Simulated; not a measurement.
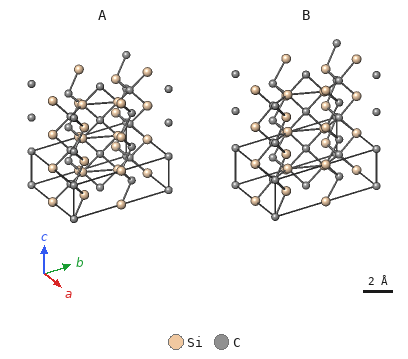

Two geometries of a crystal of SiC (a generated structure, set up in Pbam) (coarse preliminary run), drawn at one scale. One is the start of a relaxation, the other its converged end. Style: ball-and-stick. Shown: the cell of the calculation, repeated 1 × 1 × 3 with one cell outlined, from a free direction.

The calculation used DFT PBE, scalar-relativistic, plane waves, PAW. (plane-wave cutoff 420 eV; k-point mesh 4 × 2 × 6; occupations gaussian; smearing width 0.1 eV; no spin polarisation; cell and atoms relaxed; force threshold 0.04 eV/Å; at most 70 steps)

**Which geometry has the lower energy?**

Structure B is the relaxed one. The largest moves relative to the cell, 0.17 Å, are those of C atoms. Largest moves by element: C 0.17 Å, Si 0.04 Å. The drawn cell changes as follows: a 5.568 → 5.217 Å (−6.3 %), b 7.679 → 8.203 Å (+6.8 %), c 2.675 → 2.934 Å (+9.7 %); the volume changes by +9.8 %. Near-neighbour distances that change, for instance: C–Si 1.826 → 1.955 Å, Si–Si 2.485 → 2.560 Å, C–Si 1.816 → 1.849 Å, C–Si 1.828 → 1.819 Å. Among the angles between lasting bonds that change: C–Si–C 122.0° → 112.5°, Si–C–Si 113.0° → 121.6°, Si–Si–C 125.1° → 133.5°. The space group stays Pbam (No. 55). After 6 accepted moves (9 points after the start) the energy has fallen by 3.060 eV per cell of the calculation. The largest force component goes from 2.2 to 0.0011 eV/Å. The pressure goes from 33.64 to 0.02 GPa. The line search rejected the trial step at point 3 of the run, counted from 0. The SCF was repeated twice at an unchanged geometry on a basis and grid sized afresh for the cell, which shifted the energy by 66.1 meV per cell of the calculation at most. Cost: 71 s on 1 thread of Intel(R) Xeon(R) Processor, with other jobs on the host, peak memory 0.44 GiB.

Limits of the set-up: the k-point mesh may be coarse for a cell with partly filled bands.
